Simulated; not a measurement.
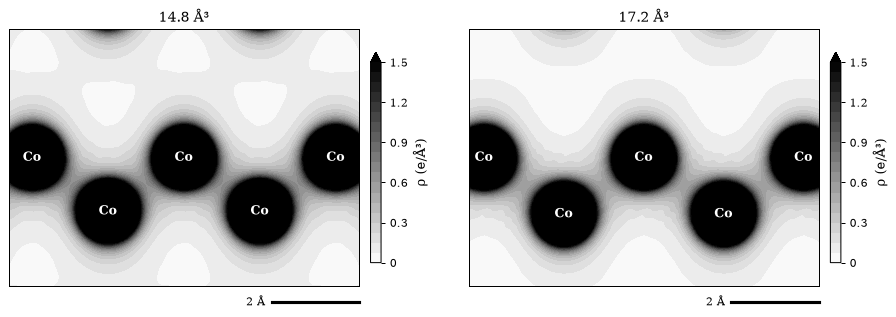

Co. The valence charge density (pseudo) of cells scaled evenly to different volumes (given per atom above each panel), on the (11̄0) plane of each (indices in the axes of the cell below), at one length scale and on one colour scale.

A generated structure, not necessarily the stable one; computed without spin polarisation.

Level of theory: DFT, RPBE, plane waves (420 eV) with PAW, scalar-relativistic.

The density is the valence pseudo-density of a PAW calculation; it isn't the true density close to the nuclei.

The largest cell:

```cif
data_structure
_symmetry_space_group_name_H-M 'P 1'
_symmetry_Int_Tables_number 1
_cell_length_a 3.6516
_cell_length_b 3.6516
_cell_length_c 3.6516
_cell_angle_alpha 60.000
_cell_angle_beta 60.000
_cell_angle_gamma 60.000
_cell_volume 34.43
loop_
_atom_site_label
_atom_site_type_symbol
_atom_site_fract_x
_atom_site_fract_y
_atom_site_fract_z
_atom_site_occupancy
Co1 Co 0.12500 0.12500 0.12500 1
Co2 Co 0.87500 0.87500 0.87500 1
```

| volume (Å³/atom) | Co–Co contact in the plane (Å) | ρ at its midpoint (e/Å³) | pressure (GPa) | 
| --- | --- | --- | --- |
| 14.76 | 2.124 | 0.671 | 5.3 | 
| 15.37 | 2.153 | ? | ? | 
| 17.22 | 2.236 | 0.542 | −10.2 | 

Question: What values belong in the row with question marks?

Answer: Over the known rows ln ρ falls by 1.91 per Å of Co–Co distance (the line through the two), which gives 0.635 e/Å³ at 2.153 Å; the calculation gives 0.635 e/Å³. For the pressure, a straight line in volume between the neighbouring rows gives 1.5 GPa; the calculation gives 0.0, lower because pressure rises ever faster on compression.

Time and hardware: 3 timed runs behind this (RPBE equation of state; inputs of 2 atoms) took 1.3 to 1.6 s of wall time each, on 2 threads (processor not recorded). The program was a development build.
